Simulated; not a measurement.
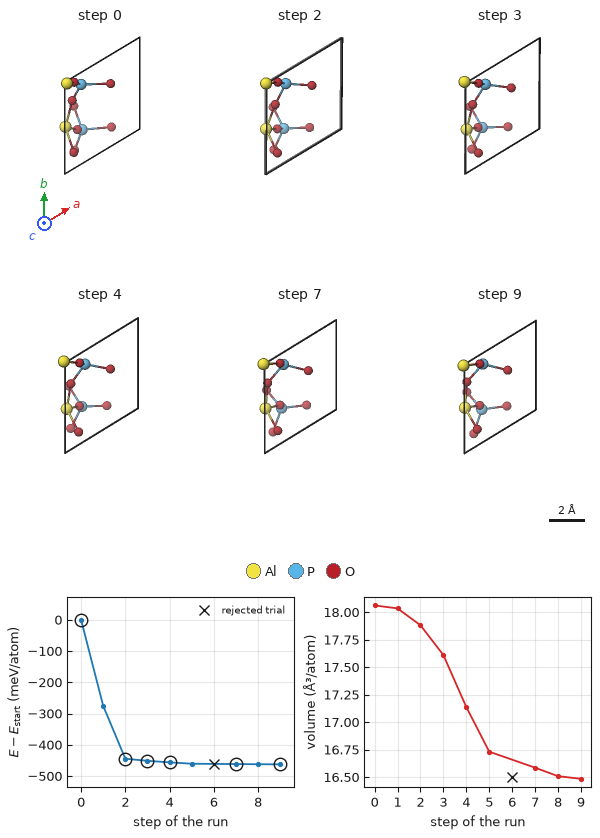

Frames of a relaxation of crystalline AlPO₄ (a generated structure, set up in P1) (coarse preliminary run), marked on the history of the run. A ball-and-stick model of the cell of the calculation, reduced to other axes, seen along the c axis. Lengths and directions refer to the drawn axes.

The calculation used an electronic-structure code, DFT PBE, scalar-relativistic, plane waves, PAW.

The input:
```yaml
crystal:
  lattice:
    - [0.0309146329, -3.7747290966, -3.8040918653]
    - [-3.8177547553, 0.0131627943, -3.7863400267]
    - [3.7761243157, 3.6798431412, -7.5442124082]
  atoms:
    - { symbol: Al, position: [0.9769424225, 1.0275592354, -0.0087907547] }
    - { symbol: Al, position: [0.5049650823, 0.4913335503, 0.4839133194] }
    - { symbol: P, position: [0.6362661282, 0.6307098342, 0.1321479734] }
    - { symbol: P, position: [0.144415389, 0.1302790476, 0.6378609599] }
    - { symbol: O, position: [0.7972253389, 0.805577846, 0.0701250794] }
    - { symbol: O, position: [0.325797111, 0.2481524408, 0.5734772087] }
    - { symbol: O, position: [0.5240772003, 0.5997954899, 0.3057699146] }
    - { symbol: O, position: [0.0659856526, 0.062270636, 0.8069400503] }
    - { symbol: O, position: [0.8176686837, 0.3201124201, 0.0605346659] }
    - { symbol: O, position: [0.3236818638, 0.8242725452, 0.5552958792] }
    - { symbol: O, position: [0.3167475712, 0.7943742897, 0.060739769] }
    - { symbol: O, position: [0.8162275566, 0.3155626648, 0.5719859348] }
basis:
  ecutwfc: 420
kpoints:
  mp_grid: { grid: [4, 4, 4] }
hamiltonian:
  xc: pbe
scf:
  occupations: { method: gaussian, width: 0.1 }
  lower_state_search: "off"
output:
  forces: true
  stress: true
  eigenvalues: true
relax:
  adjacent_minimum: "off"
  f_tol: 0.025
  max_steps: 60
  cell: { stress_tol: 0.25 }
```

Run as
```bash
dft run input.yaml --threads 1 --pin off --max-ram 2048MiB --backend cpu --events-out ev --progress --plain --runs-dir out
```

**Describe the path.**

The run was cut off at its time limit before it had confirmed the relaxation, so the last structure need not be the relaxed one. O9 moves most relative to the cell: 0.48 Å roughly along [−3 −1 0]. By element the largest moves are O 0.48 Å, P 0.23 Å, Al 0.17 Å. Cell: a 5.359 → 5.129 Å (−4.3 %), b 5.377 → 5.220 Å (−2.9 %), c 9.143 → 9.014 Å (−1.4 %), α 90.0° → 90.4°, γ 60.4° → 60.2°. Volume −8.7 %. Some distances before and after: P4–O6 1.320 → 1.541 Å, P4–O12 1.738 → 1.542 Å, P3–O11 1.732 → 1.542 Å, Al2–O7 1.565 → 1.751 Å. Bond angles that change, for instance: Al1–O9–P3 177.5° → 148.3°, Al2–O12–P4 173.4° → 145.7°, Al1–O5–P3 177.3° → 150.5°. The space group stays P1 (No. 1). The energy falls by 462 meV per atom in 8 accepted moves (9 points after the start). Largest force component: 17 eV/Å at the start, 0.012 eV/Å at the end. Pressure: 4.73 GPa at the start and 0.00 GPa at the end. The line search rejected the trial step at point 6 of the run, counted from 0. Cost: 7 min on 1 thread of Arm Neoverse V1 (shared host), peak memory 0.58 GiB. From step 0 to 2: P4 moves most (0.21 Å), volume −1.0 %, energy −444 meV per atom. From step 2 to 3: O11 moves most (0.20 Å), volume −1.5 %, energy −6.6 meV per atom. From step 3 to 4: O12 moves most (0.12 Å), volume −2.7 %, energy −4.9 meV per atom. From step 4 to 7: O5 moves most (0.29 Å), volume −3.2 %, energy −5.5 meV per atom. From step 7 to 9: O atoms move most (0.12 Å), volume −0.6 %, energy −0.9 meV per atom.

```tsv
step	E − E(0), meV/atom	largest force component, eV/Å	pressure, GPa	volume, Å³/atom	note
0	0.00	16.9354	4.73	18.062	
1	-275.51	9.7258	0.67	18.035	
2	-444.42	0.2934	-0.08	17.882	
3	-451.07	0.2670	-0.47	17.611	
4	-455.98	0.1894	0.26	17.138	
5	-460.33	0.0441	-0.20	16.732	
6	-460.95	0.2721	-0.33	16.497	rejected
7	-461.48	0.0297	-0.01	16.586	
8	-461.94	0.0648	-0.39	16.509	
9	-462.35	0.0122	0.00	16.485
```
